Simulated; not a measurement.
System: Gd₂SO₂, space group P-3m1 (No. 164) (cell built by us, not taken from a database).

The given structure:
```
CELL_PARAMETERS angstrom
3.85594 0.00000 0.00000
-1.92797 3.33934 0.00000
0.00000 0.00000 6.65786
ATOMIC_POSITIONS crystal
Gd 0.33333 0.66667 0.28031
Gd 0.66667 0.33333 0.71969
O 0.33333 0.66667 0.62994
O 0.66667 0.33333 0.37006
S 0.00000 0.00000 0.00000
```

Computed with an electronic-structure code: plane-wave density functional theory, PAW datasets, Gaussian smearing 0.05 eV: exact-exchange functionals without U on one cell and mesh, beside the semilocal answer with the U of the atom table. All runs: collinear spin. The state reached is antiferromagnetic.

```tsv
setting	value
k mesh	4×4×2
```

The semilocal start, PBE+U, gives a gap of 3.27 eV; key: 1 = HSE06 form (fraction 0.5); 2 = revPBE0 (fraction 0.25); 3 = wPBEh (fraction 0.25), ω 0.21 1/Å.

What does the calculation give for the band gap by functional?

No. 3 gives 4.253 eV, no. 2 5.118 eV and no. 1 5.477 eV. The pressure, in GPa, is −1.7 for no. 1, 1.6 for no. 2 and 0.4 for no. 3. The largest site moment, in μB, is 6.91 for no. 1, 6.88 for no. 2 and 6.88 for no. 3.

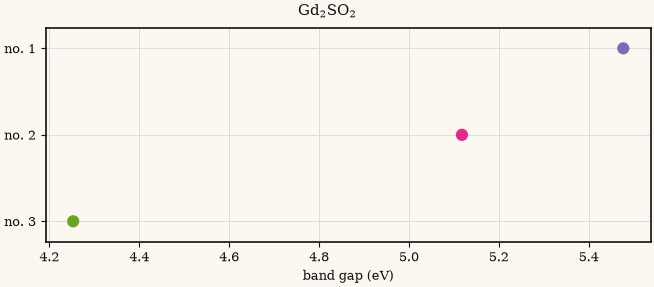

Limits of the calculation: coarse k-point mesh; no spin-orbit coupling, which matters for these elements; not tested for a lower state; state of the open shells carried from another run; stress loosely converged.

Time and hardware: 4 timed runs behind this (inputs of 5 atoms) took 1.7 to 20 s of wall time each, on 8 threads of Arm Neoverse V2. Of these: PBE+U single point, 1.7 s; wPBEh single point, 18 s; revPBE0 single point, 19 s. This isn't a like-for-like benchmark. The hosts were shared, so the times are rough. The program was a development build.
